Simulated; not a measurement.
## Al₂In₃As₅: one change and its effect

System: Al₂In₃As₅ (10 atoms in the cell).
Method of run A: DFT PBE, scalar-relativistic, plane waves, PAW, no spin polarisation.

The structure was made by a generator, so it may or may not be a known phase. Text and figures count atoms from 1; the logs count them from 0 in places.

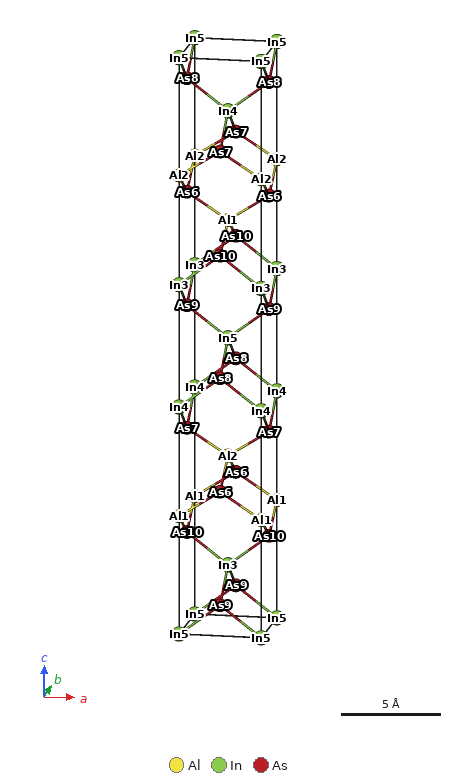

Figure 1. The structure (ball-and-stick view of the cell 2 times as large as that of the calculation, set on its symmetry axes, seen slightly off an axis; atoms are numbered from 1 in the order of the input). An atom can appear more than once, as a periodic image. Near neighbours in the periodic cell (some may lie outside the picture): Al has 4 As at 2.51 to 2.52 Å; In has 4 As at 2.65 to 2.66 Å; As has 4 Al at 2.52 Å; As has 2 Al at 2.51 Å and 2 In at 2.66 Å; As has 4 In at 2.65 Å.

**The input, run A**
```yaml
crystal:
  lattice:
    - [-2.1178981, 2.1178981, 15.0358019]
    - [2.1178981, -2.1178981, 15.0358019]
    - [2.1178981, 2.1178981, -15.0358019]
  atoms:
    - { symbol: Al, position: [0.204444, 0.204444, 0.0] }
    - { symbol: Al, position: [0.795556, 0.795556, 0.0] }
    - { symbol: In, position: [0.606074, 0.606074, 0.0] }
    - { symbol: In, position: [0.393926, 0.393926, 0.0] }
    - { symbol: In, position: [0.0, 0.0, 0.0] }
    - { symbol: As, position: [0.25, 0.75, 0.5] }
    - { symbol: As, position: [0.840381, 0.340381, 0.5] }
    - { symbol: As, position: [0.446943, 0.946943, 0.5] }
    - { symbol: As, position: [0.053057, 0.553057, 0.5] }
    - { symbol: As, position: [0.659619, 0.159619, 0.5] }
basis:
  ecutwfc: 420
kpoints:
  mp_grid: { grid: [12, 12, 12] }
  band_path:
    path:
      - [[0.0, 0.0, 0.0], [0.0, 0.0, 0.5], [0.25, 0.25, 0.25], [0.0, 0.5, 0.0], [0.0, 0.0, 0.0], [0.5, 0.5, -0.5], [0.25496017, 0.74503983, -0.25496017]]
      - [[-0.25496017, 0.25496017, 0.25496017], [0.0, 0.0, 0.0]]
      - [[0.0, 0.0, 0.5], [-0.00992035, 0.00992035, 0.5]]
      - [[0.5, 0.5, -0.00992035], [0.5, 0.5, -0.5]]
    npoints: 14
hamiltonian:
  xc: pbe
scf:
  occupations: { method: gaussian, width: 0.01 }
  n_extra_bands: 25
output:
  forces: true
  stress: true
  eigenvalues: true
  populations: true
  dos: { projected: true, de: 0.02, nscf_kmesh: { grid: [15, 15, 15] } }
  bader: true
  write_density: true
  write_potential: true
  elf: true
  volumetric_format: npy
```

Command:
```bash
dft run input.yaml --threads 4 --pin off --max-ram 8192MiB --backend cpu --events-out ev --progress --plain --runs-dir out
```

Hardware: 4 threads of Arm Neoverse V2, 256 GiB of memory available, shared host.

**Output, shortened to warnings, some set-up lines, iterations and results (run A)**
```
Basis set: ecut = 420 eV, 5267 PW (Γ), FFT grids on a1−a2, a2, a1+a3, exchange–correlation on 90×216×60 points (8 copies of the dense FFT grid, shifted against one another)
Symmetry: 8 space group operations
k-points: 163 of 1728 (time reversal used)
Initial density: superposition of atomic densities (neutral atoms: chi_scale 0, normalization atom), corrected by the library's trained network
[...]
SCF iter   1: F=—  HF=-42152.463983 eV  |F-HF|=—  |Δ(HF+E_count)|=         —  Δρ=2.16e-3  dr2=2.62e-2  ethr=1.77e-3  ⟨swp⟩=6.0  Hψ=55273  notcnv=0  defer=1145
SCF iter   2: F=—  HF=-42152.453336 eV  |F-HF|=—  |Δ(HF+E_count)|=   1.06e-2  Δρ=1.01e-3  dr2=4.90e-3  ethr=2.18e-5  ⟨swp⟩=2.0  Hψ=22678  notcnv=0  defer=3076
SCF iter   3: F=—  HF=-42152.452827 eV  |F-HF|=—  |Δ(HF+E_count)|=   5.09e-4  Δρ=3.63e-4  dr2=1.19e-3  ethr=4.08e-6  ⟨swp⟩=2.0  Hψ=17485  notcnv=0  defer=3076
SCF iter   4: F=—  HF=-42152.452868 eV  |F-HF|=—  |Δ(HF+E_count)|=   4.14e-5  Δρ=1.96e-4  dr2=3.56e-4  ethr=9.94e-7  ⟨swp⟩=2.0  Hψ=13452  notcnv=0  defer=3076
SCF iter   5: F=—  HF=-42152.452907 eV  |F-HF|=—  |Δ(HF+E_count)|=   3.86e-5  Δρ=8.81e-5  dr2=5.04e-5  ethr=2.96e-7  ⟨swp⟩=2.0  Hψ=12370  notcnv=0  defer=3076
SCF iter   6: F=—  HF=-42152.452952 eV  |F-HF|=—  |Δ(HF+E_count)|=   4.52e-5  Δρ=2.85e-5  dr2=3.49e-6  ethr=4.20e-8  ⟨swp⟩=2.0  Hψ=14210  notcnv=0  defer=3076
SCF iter   7: F=—  HF=-42152.452956 eV  |F-HF|=—  |Δ(HF+E_count)|=   4.22e-6  Δρ=1.31e-5  dr2=4.22e-7  ethr=2.91e-9  ⟨swp⟩=2.0  Hψ=18971  notcnv=0  defer=3076
SCF iter   8: F=-42152.452957 eV  HF=-42152.452957 eV  |F-HF|=5.77e-8  |Δ(HF+E_count)|=   9.78e-7  Δρ=2.76e-6  dr2=2.42e-8  ethr=8.33e-11  ⟨swp⟩=15.9  Hψ=113318  notcnv=0
SCF 1 converged in 8 iterations: F = -42152.452957 eV  dr2 = 2.42e-8
NSCF: frozen V_eff on 130 k-points
NSCF: frozen V_eff on 288 k-points
SCF converged after 8 iterations
Free energy (F): -42152.452957 eV
Harris-Foulkes:  -42152.452957 eV  (|F-HF|=5.77e-8)
Internal energy: -42152.452957 eV  (E = F + TS)
E sigma→0 (E₀):  -42152.452957 eV
Fermi energy:    6.892045 eV
--- Per-component energies (eV) ---
  E_band       = -1537.829707
  E_kinetic    = 1287.440229
  E_local      = -15132.854523  (includes V_loc(G=0)·N_el)
  E_nonlocal   = -2230.341164
  E_hartree    = 7524.183934
  E_xc         = -1118.778534
  E_vxc        = -748.719021  (∫ρ·V_xc dr)
  E_paw        = -22578.062239  (= ΣΔE_a)
  E_vpaw       = 238.278871  (= ΣTr[D̂ρ^β])
  E_aug_tail   = 0.000116  (compensation charges beyond the density's cutoff)
  E_ewald      = -9904.040776
  E_smearing   = -0.000000  (= −TS)
  E_closure    = -0.000000  (closes the sum)
  Σ components = -42152.452957   (vs F -42152.452957, Δ=0.00e0)
--- Forces (eV/Å), atoms counted from 1 ---
  atom   1  Al     0.00000000    -0.00000000     0.00186195
  atom   2  Al     0.00000000    -0.00000000    -0.00186195
  atom   3  In     0.00000000    -0.00000000     0.00030967
  atom   4  In     0.00000000    -0.00000000    -0.00030967
  atom   5  In     0.00000000    -0.00000000     0.00000000
  atom   6  As    -0.00000000     0.00000000    -0.00000000
  atom   7  As    -0.00000000     0.00000000    -0.00110418
  atom   8  As    -0.00000000     0.00000000     0.00017893
  atom   9  As    -0.00000000     0.00000000    -0.00017893
  atom  10  As    -0.00000000     0.00000000     0.00110418
  max |Σ_I F_I| component: 3.60e-16 eV/Å
--- Stress (GPa, compression-positive) ---
       -0.003576      -0.000000       0.000000
       -0.000000      -0.003576      -0.000000
        0.000000      -0.000000      -0.004197
  P = ⅓ Tr σ = -0.0038 GPa (-0.038 kbar)
--- Löwdin populations: 10 sites ---
  site symbol       q [e]
     0     Al      2.6157
     1     Al      2.6157
     2     In     12.7123
     3     In     12.7123
     4     In     12.7097
     5     As     15.3298
     6     As     15.2935
     7     As     15.2532
     8     As     15.2532
     9     As     15.2935
  spilling = 0.001759 (of n_electrons = 120.000000)
--- Bader charges: 10 sites ---
  site symbol  charge [e]  shift [e]
     0     Al      1.8974     0.0013
     1     Al      1.8974     0.0013
     2     In      0.7414     0.0019
     3     In      0.7414     0.0019
     4     In      0.7437     0.0019
     5     As     -1.8821     0.0013
     6     As     -1.3248     0.0002
     7     As     -0.7449     0.0019
     8     As     -0.7449     0.0019
     9     As     -1.3248     0.0002
  estimated error of the sums over rays = 3.7e-4 e
```

Run B used a changed input.

**The two runs side by side**

| quantity | run A | run B |
| --- | --- | --- |
| outcome | converged | converged |
| free energy per atom (eV) | −4215.2453 | −4169.3144 |
| gap on the mesh (eV) | 0.19 | 0.11 |
| pressure (GPa) | 0.00 | −2.29 |
| largest force (eV/Å) | 0.002 | 0.087 |
| SCF iterations | 8 | 8 |
| irreducible k-points | 163 | 163 |
| plane waves at Γ | 5267 | 5267 |
| wall time (shared host) | 8.1 min | 8.1 min |

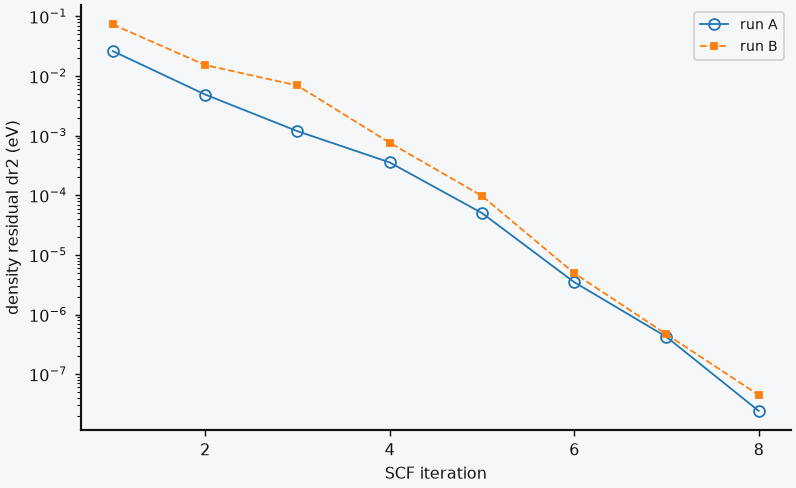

Figure 2. Convergence of the two runs: density residual dr2 against the SCF iteration. Run A takes 8 iterations in all, and run B takes 8.

Which change of the input explains these differences?

The change (lines with − go, lines with + come):
```diff
-  xc: pbe
+  xc: pbesol
```

The total energies belong to different methods, so their difference says nothing on which is more stable or more accurate. The gap on the mesh goes from 0.19 to 0.11 eV. The pressure goes from 0.00 to −2.29 GPa. The largest force goes from 0.002 to 0.087 eV/Å. The functional changes from PBE to PBEsol. Along LDA, PBEsol, PBE and RPBE the binding weakens and the preferred volume grows, so the same cell is under more pressure with the later ones. The number of SCF iterations is the same.

**Output, shortened to warnings, some set-up lines, iterations and results (run B)**
```
Basis set: ecut = 420 eV, 5267 PW (Γ), FFT grids on a1−a2, a2, a1+a3, exchange–correlation on 90×216×60 points (8 copies of the dense FFT grid, shifted against one another)
Symmetry: 8 space group operations
k-points: 163 of 1728 (time reversal used)
Initial density: superposition of atomic densities (neutral atoms: chi_scale 0, normalization atom), corrected by the library's trained network
[...]
SCF iter   1: F=—  HF=-41693.170320 eV  |F-HF|=—  |Δ(HF+E_count)|=         —  Δρ=3.81e-3  dr2=7.32e-2  ethr=1.77e-3  ⟨swp⟩=6.0  Hψ=55442  notcnv=0  defer=1146
SCF iter   2: F=—  HF=-41693.146008 eV  |F-HF|=—  |Δ(HF+E_count)|=   2.43e-2  Δρ=1.86e-3  dr2=1.53e-2  ethr=6.10e-5  ⟨swp⟩=2.5  Hψ=21962  notcnv=0  defer=3082
SCF iter   3: F=—  HF=-41693.143960 eV  |F-HF|=—  |Δ(HF+E_count)|=   2.05e-3  Δρ=6.57e-4  dr2=6.94e-3  ethr=1.27e-5  ⟨swp⟩=2.1  Hψ=17480  notcnv=0  defer=3082
SCF iter   4: F=—  HF=-41693.143411 eV  |F-HF|=—  |Δ(HF+E_count)|=   5.49e-4  Δρ=3.49e-4  dr2=7.61e-4  ethr=5.78e-6  ⟨swp⟩=2.0  Hψ=13164  notcnv=0  defer=3082
SCF iter   5: F=—  HF=-41693.143525 eV  |F-HF|=—  |Δ(HF+E_count)|=   1.14e-4  Δρ=1.35e-4  dr2=9.79e-5  ethr=6.35e-7  ⟨swp⟩=2.7  Hψ=18303  notcnv=0  defer=3082
SCF iter   6: F=—  HF=-41693.143601 eV  |F-HF|=—  |Δ(HF+E_count)|=   7.55e-5  Δρ=3.80e-5  dr2=4.94e-6  ethr=8.16e-8  ⟨swp⟩=2.0  Hψ=17993  notcnv=0  defer=3082
SCF iter   7: F=—  HF=-41693.143608 eV  |F-HF|=—  |Δ(HF+E_count)|=   7.75e-6  Δρ=1.29e-5  dr2=4.66e-7  ethr=4.12e-9  ⟨swp⟩=2.0  Hψ=20609  notcnv=0  defer=3082
SCF iter   8: F=-41693.143609 eV  HF=-41693.143609 eV  |F-HF|=9.54e-8  |Δ(HF+E_count)|=   4.01e-7  Δρ=4.25e-6  dr2=4.47e-8  ethr=8.33e-11  ⟨swp⟩=15.9  Hψ=111064  notcnv=0
SCF 1 converged in 8 iterations: F = -41693.143609 eV  dr2 = 4.47e-8
NSCF: frozen V_eff on 130 k-points
NSCF: frozen V_eff on 288 k-points
SCF converged after 8 iterations
Free energy (F): -41693.143609 eV
Harris-Foulkes:  -41693.143609 eV  (|F-HF|=9.54e-8)
Internal energy: -41693.143609 eV  (E = F + TS)
E sigma→0 (E₀):  -41693.143609 eV
Fermi energy:    6.729498 eV
--- Per-component energies (eV) ---
  E_band       = -1553.828994
  E_kinetic    = 1287.462027
  E_local      = -15146.265109  (includes V_loc(G=0)·N_el)
  E_nonlocal   = -2215.188554
  E_hartree    = 7517.096599
  E_xc         = -1108.568856
  E_vxc        = -749.156878  (∫ρ·V_xc dr)
  E_paw        = -22129.217180  (= ΣΔE_a)
  E_vpaw       = 235.131034  (= ΣTr[D̂ρ^β])
  E_aug_tail   = 0.000112  (compensation charges beyond the density's cutoff)
  E_ewald      = -9904.040776
  E_core_change = 5.578129  (= ΣΔE_core)
  E_smearing   = -0.000000  (= −TS)
  E_closure    = 0.000000  (closes the sum)
  Σ components = -41693.143609   (vs F -41693.143609, Δ=0.00e0)
--- Forces (eV/Å), atoms counted from 1 ---
  atom   1  Al     0.00000000    -0.00000000    -0.00112375
  atom   2  Al     0.00000000    -0.00000000     0.00112375
  atom   3  In     0.00000000    -0.00000000    -0.00150733
  atom   4  In     0.00000000    -0.00000000     0.00150733
  atom   5  In     0.00000000     0.00000000    -0.00000000
  atom   6  As    -0.00000000    -0.00000000     0.00000000
  atom   7  As    -0.00000000    -0.00000000     0.08749745
  atom   8  As    -0.00000000     0.00000000     0.00043930
  atom   9  As    -0.00000000     0.00000000    -0.00043930
  atom  10  As    -0.00000000     0.00000000    -0.08749745
  max |Σ_I F_I| component: 3.58e-16 eV/Å
--- Stress (GPa, compression-positive) ---
       -2.251315      -0.000000       0.000000
       -0.000000      -2.251315      -0.000000
        0.000000      -0.000000      -2.356588
  P = ⅓ Tr σ = -2.2864 GPa (-22.864 kbar)
--- Löwdin populations: 10 sites ---
  site symbol       q [e]
     0     Al      2.6197
     1     Al      2.6197
     2     In     12.7342
     3     In     12.7342
     4     In     12.7312
     5     As     15.3273
     6     As     15.2821
     7     As     15.2327
     8     As     15.2327
     9     As     15.2821
  spilling = 0.001701 (of n_electrons = 120.000000)
--- Bader charges: 10 sites ---
  site symbol  charge [e]  shift [e]
     0     Al      1.8770     0.0017
     1     Al      1.8769     0.0017
     2     In      0.7043     0.0017
     3     In      0.7042     0.0017
     4     In      0.7066     0.0018
     5     As     -1.8611     0.0019
     6     As     -1.2964     0.0001
     7     As     -0.7075     0.0018
     8     As     -0.7075     0.0018
     9     As     -1.2964     0.0001
  estimated error of the sums over rays = 4.5e-4 e
```
